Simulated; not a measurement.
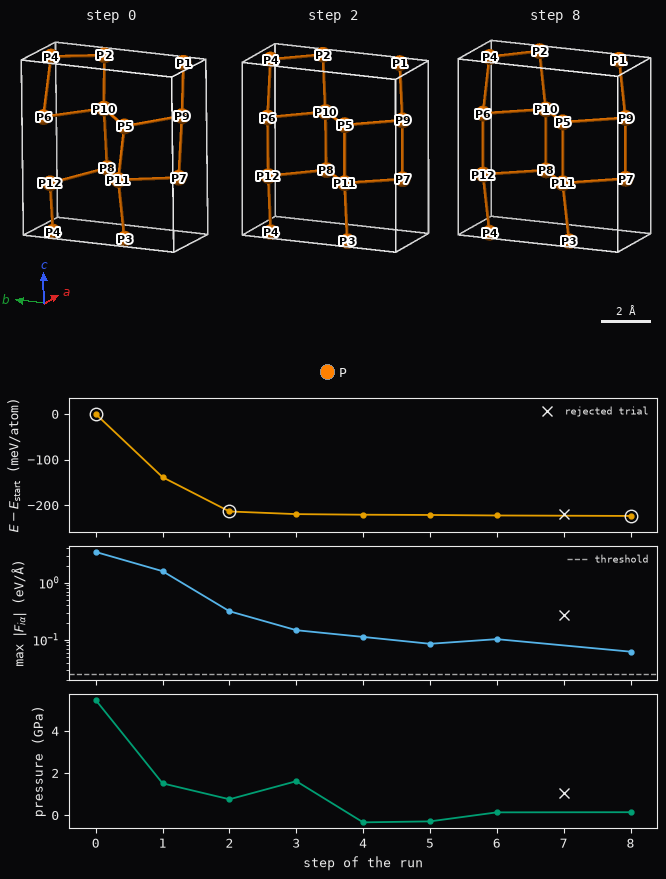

Frames of a relaxation of solid P (a generated structure, set up in P1) (coarse preliminary run), marked on the history of the run. The picture is a ball-and-stick view of the cell of the calculation, seen from a free direction.

Theory: DFT PBE, scalar-relativistic, plane waves, PAW. Settings: plane-wave cutoff 420 eV; k-point mesh 6 × 4 × 4; occupations gaussian; smearing width 0.2 eV; no spin polarisation; cell and atoms relaxed; force threshold 0.025 eV/Å; at most 60 steps.

**What happens along the run?**

The run was cut off at its time limit before the relaxation converged, so the last structure is only a point on the way. P12 moves most relative to the cell: 0.41 Å along [−2 1 3]. Cell: a 3.512 → 3.421 Å (−2.6 %), b 6.817 → 7.245 Å (+6.3 %), c 7.549 → 7.558 Å (+0.1 %), α 89.3° → 89.9°, β 91.8° → 90.1°, γ 90.6° → 90.1°. Volume +3.7 %. Among the contacts that change: P1–P3 2.772 → 2.295 Å, P4–P12 2.070 → 2.497 Å, P7–P12 2.689 → 2.290 Å, P1–P4 2.341 → 2.714 Å. Among the angles between lasting bonds that change: P9–P7–P12 102.9° → 90.0°, P5–P10–P8 78.7° → 89.9°, P8–P2–P10 178.0° → 166.9°. The space group stays P1 (No. 1). After 7 accepted moves (8 points after the start) the energy has fallen by 223 meV per atom. Largest force component: 3.5 eV/Å at the start, 0.062 eV/Å at the end. The pressure goes from 5.47 to 0.14 GPa. The line search rejected the trial step at point 7 of the run, counted from 0. From step 0 to 2: P12 moves most (0.38 Å), volume −1.8 %, energy −214 meV per atom. From step 2 to 8: P atoms move most (0.10 Å), volume +5.6 %, energy −9.8 meV per atom.

```
step  E − E(0), meV/atom  largest force component, eV/Å  pressure, GPa  volume, Å³/atom      note
   0                0.00                         3.4586           5.47           15.051          
   1             -138.46                         1.5932           1.51           15.052          
   2             -213.53                         0.3168           0.76           14.779          
   3             -219.35                         0.1476           1.62           14.940          
   4             -220.63                         0.1125          -0.34           15.332          
   5             -221.22                         0.0853          -0.29           15.299          
   6             -222.31                         0.1029           0.14           15.481          
   7             -220.14                         0.2671           1.04           15.904  rejected
   8             -223.35                         0.0621           0.14           15.610
```

Cost: the PBE cell relaxation behind this (12 atoms in its input) was stopped at its time limit after 9.5 min of wall time on one thread of Intel Xeon at 2.5 GHz (Skylake/Cascade Lake), with a peak memory of 0.57 GiB. The command was `dft run input.yaml --threads 1 --pin off --max-ram 2560MiB --backend cpu --events-out ev --progress --plain --runs-dir out`. The host was shared, and the program was a development build.
